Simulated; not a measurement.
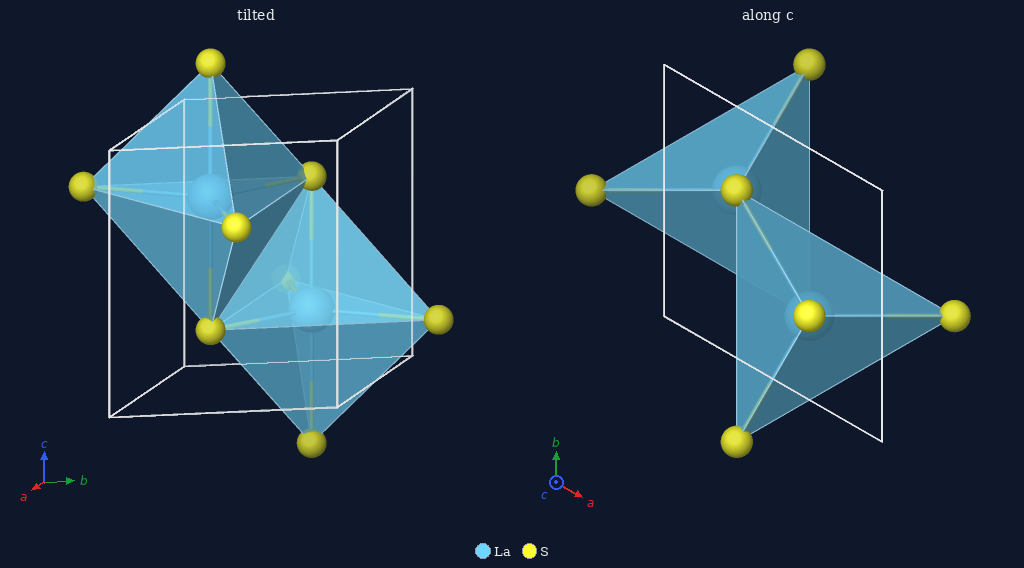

Shown here is a polyhedral view of the crystal, taken slightly off an axis and along the c axis. Atoms at the boundary of the conventional unit cell (the box) are drawn once for each face, edge or corner they touch. Some neighbours outside the box are added. Cell: a = 4.95 Å, b = 4.95 Å, c = 5.84 Å, α = 90.00°, β = 90.00°, γ = 120.00°.

The initial geometry was a structure type filled with these elements by a generator (whether the compound takes this form wasn't checked). Earlier steps of the study, as a rule a relaxation of our own, may have changed the cell and positions, so they can lie some per cent off the listed ones. It was run through an electronic-structure code as a DFT input.

Question: Summary of the structure:

Answer: The structure is one of LaS. The symmetry is that of P6_3/mmc (No. 194), on a primitive hexagonal lattice. Content of the cell: 2 La, 2 S (Z = 2). The polyhedra are LaS5 trigonal bipyramids; they share corners and edges. Each La has five S in a trigonal bipyramidal arrangement at about 2.9 Å. Each S has five La in a trigonal bipyramidal arrangement at about 2.9 Å. The bonds build a three-dimensional framework.

Theory: DFT PBE, scalar-relativistic, plane waves, PAW. Numerical settings: an energy cutoff of 420 eV, 10×10×6 k-mesh, Gaussian smearing of 0.05 eV, no spin polarisation.

Question: What does the calculation say: metal or gapped?

Answer: No gap: in this calculation bands cross the Fermi level.

Question: What are the atomic charges by Bader's partition?

Answer: La +1.51 e; S -1.51 e.

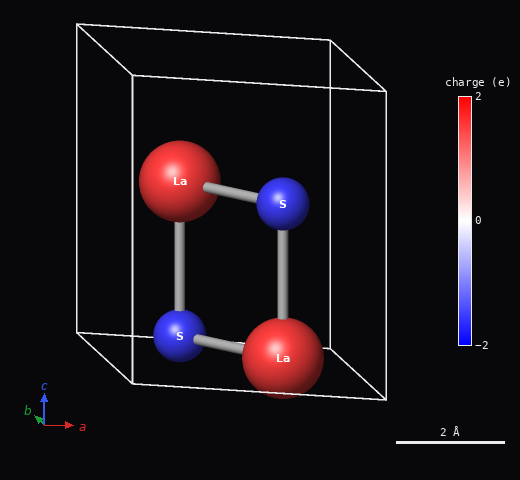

The atoms coloured by those charges. The run's cell of 4 atoms is drawn, so axes and origin can differ from the first picture.

Question: Do the forces and the stress vanish for this geometry?

Answer: Yes. All forces vanish to within 0.01 eV/Å. The pressure is 0.0 GPa, close to zero.

The PBE single point behind this (4 atoms in its input) needed 41 s of wall time on 2 threads of Arm Neoverse V1, with a peak memory of 0.6 GiB. The command was `dft run input.yaml --threads 2 --pin off --max-ram 2662MiB --backend cpu --events-out ev --progress --plain --runs-dir out`. The host was shared with other jobs. The program was a development build.
